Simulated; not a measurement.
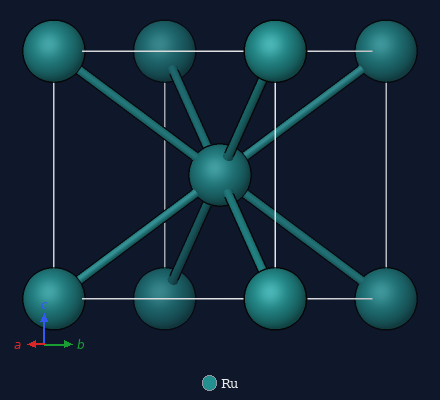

Ru (Im-3m, No. 229): the input geometry of a calculation; the starting structure was generated, so it need not be a known form of this composition.

```cif
data_structure
_symmetry_space_group_name_H-M 'Im-3m'
_symmetry_Int_Tables_number 229
_cell_length_a 3.0540
_cell_length_b 3.0540
_cell_length_c 3.0540
_cell_angle_alpha 90.000
_cell_angle_beta 90.000
_cell_angle_gamma 90.000
_cell_volume 28.49
loop_
_atom_site_label
_atom_site_type_symbol
_atom_site_symmetry_multiplicity
_atom_site_Wyckoff_symbol
_atom_site_fract_x
_atom_site_fract_y
_atom_site_fract_z
_atom_site_occupancy
Ru1 Ru 2 a 0.00000 0.00000 0.00000 1
```

What will a HAADF-like image along [210] show? Simulated incoherent Z contrast: every atom adds Z^1.7 spread by a probe of 0.67 Å full width; channelling and multiple scattering are left out. The display is stretched by a gamma of 0.65; percentages refer to the linear signal. Shot noise was added.

Answer. The columns repeat on a centred rectangular net of 1.37 × 3.05 Å (plane group c2mm). All columns are alike (Ru). The shortest distance between visible columns is 1.37 Å in projection. Along the beam the structure repeats every 6.83 Å (by the cell; the image doesn't show it).

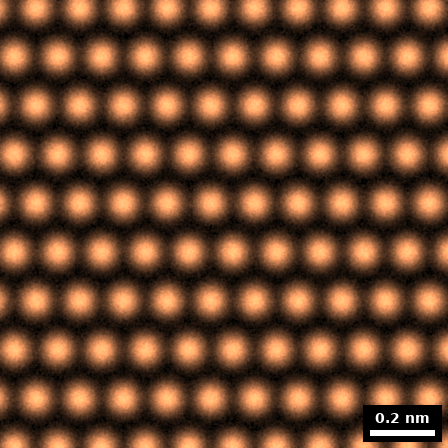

The simulated image.

The PBE single point with spin-orbit coupling behind this took 27 s of wall time on 4 threads (processor not recorded). The program was a development build.
